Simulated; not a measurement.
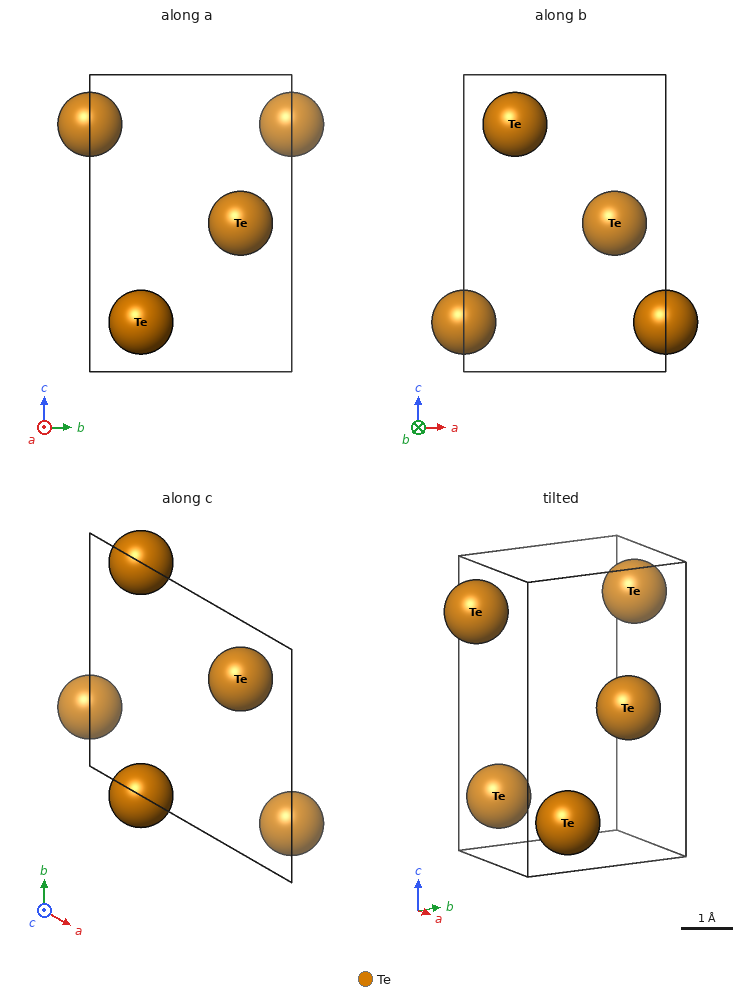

The image is a spheres-only drawing of a crystal, viewed along the a axis, along the b axis, along the c axis and slightly off an axis. The conventional unit cell is outlined; an atom on or near a face, edge or corner is repeated at each equivalent position.

Lattice parameters: a = 4.6304 Å, b = 4.6304 Å, c = 5.8964 Å, α = 90.000°, β = 90.000°, γ = 120.000°.

### Give the structure in the form of a CIF with its space group and independent sites, with free fractional coordinates to two decimals.

```cif
data_structure
_symmetry_space_group_name_H-M 'P 31 2 1'
_symmetry_Int_Tables_number 152
_cell_length_a 4.6304
_cell_length_b 4.6304
_cell_length_c 5.8964
_cell_angle_alpha 90.000
_cell_angle_beta 90.000
_cell_angle_gamma 120.000
_cell_volume 109.49
loop_
_atom_site_label
_atom_site_type_symbol
_atom_site_symmetry_multiplicity
_atom_site_Wyckoff_symbol
_atom_site_fract_x
_atom_site_fract_y
_atom_site_fract_z
_atom_site_occupancy
Te1 Te 3 b 0.25 0.00 0.8333 1
```

The structure was taken from a structure type known for this element. Earlier steps of the study may have refined or changed the cell and positions. It went into a calculation with the program.

Run time: a run of the r2SCAN single point behind this (3 atoms in its input) took 1.9 min on 4 threads (processor not recorded). The program was a development build.
